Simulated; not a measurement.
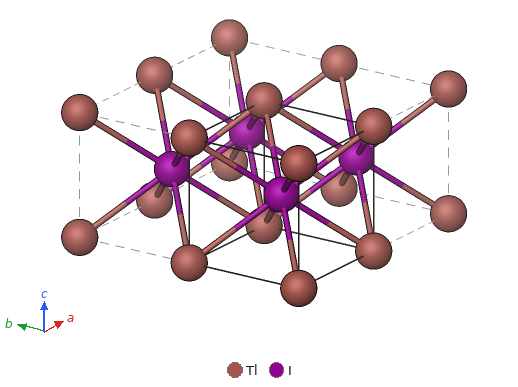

We look at a ball-and-stick model of the crystal from a general direction. A block of 2×2×1 cells is shown, with one conventional unit cell in solid outline.

TlI, space group Pm-3m (No. 221), a = 4.26 Å, b = 4.26 Å, c = 4.26 Å, α = 90.00°, β = 90.00°, γ = 90.00°.

Results below were computed with DFT, r2SCAN, plane waves, PAW; the settings were cutoff 500 eV, k-grid 6×6×6, no spin polarisation.

**Is the electronic structure metallic or gapped?**

A semiconductor at this level, with a gap of 2.11 eV, indirect; the smallest direct gap is 2.50 eV.

**What is the pressure at this volume?**

The computed pressure is -0.2 GPa (stretched: it would shrink).

Provenance: a structure type filled with these elements by a generator (whether the compound takes this form wasn't checked). The cell was then strained or its atoms displaced on purpose. A calculation with the program used it as input.

The r2SCAN single point behind this (2 atoms in its input) needed 1.7 s of wall time on 4 threads (processor not recorded). The program was a development build.
